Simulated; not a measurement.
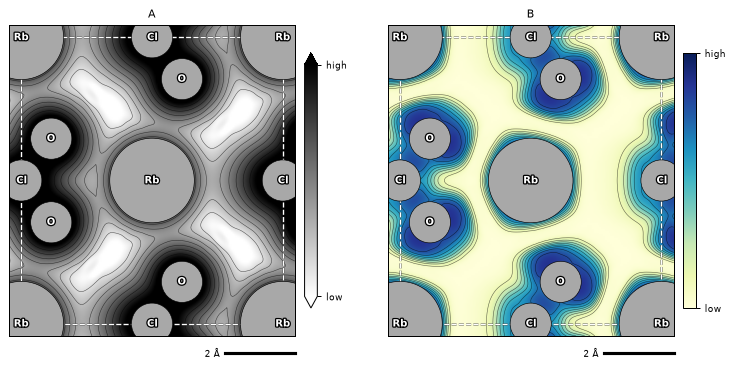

RbClO4: 2 fields on the (110) plane of the conventional cell, with unlabelled colour scales. Grey discs cover the atomic cores.

Space group I-42m; a generated structure, not necessarily the stable one.

These are results of DFT PBE, scalar-relativistic, plane waves, PAW, not measurements.

Question: Which field does each panel show? The fields are: electron localisation function and valence pseudo-density.

Answer: Panel A: valence pseudo-density. Panel B: electron localisation function. From the grid: Cl–O (1.47 Å): the density is about 2.5 e/Å³ at the midpoint; the ELF peaks at about 0.80 between the atoms (a covalent bond). Rb–O (3.01 Å): ρ at the midpoint is about 0.08 e/Å³; the ELF is about 0.05 at the midpoint: an ionic contact with no shared pair.

The PBE single point behind this (6 atoms in its input) took 86 s of wall time on one thread of Intel Xeon 6975P-C (Granite Rapids), with a peak memory of 0.62 GiB. The host was shared, and the program was a development build.
